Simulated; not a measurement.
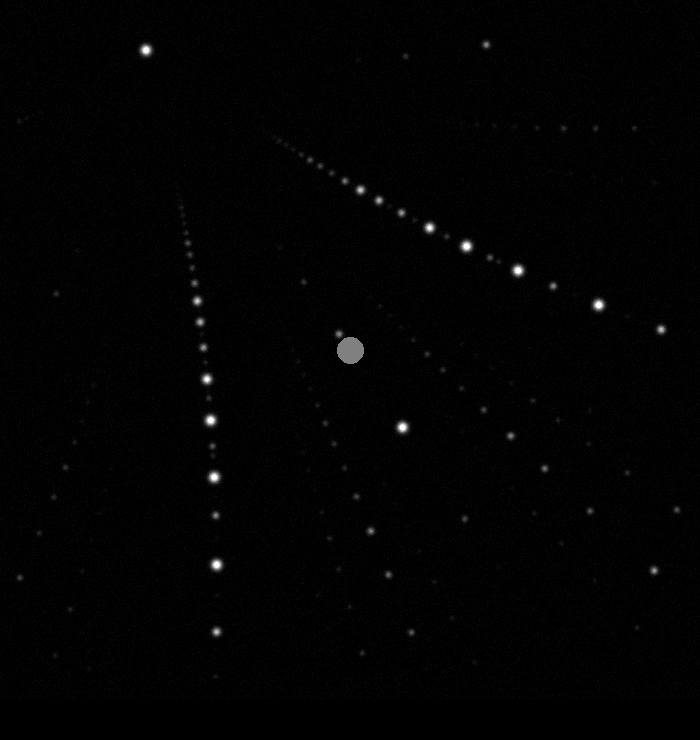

Simulated back-reflection Laue pattern (white X-rays, 0.45 to 2.2 Å, flat plate covering ±45° about the beam, kinematic intensities, seen from the source).

What symmetry does the pattern show?

m: one mirror line.

The crystal is B, space group P6_3/mmc (No. 194), a = 2.32 Å, c = 5.46 Å (hexagonal axes). Structure: coordinates from a relaxation with DFT PBEsol, scalar-relativistic, plane waves, PAW; the starting structure was generated, so it need not be a known form of this composition.

The direction [101] points towards the source.

The PBEsol cell relaxation behind this (4 atoms in its input) took 49 s on one thread (processor not recorded). The program was a development build.
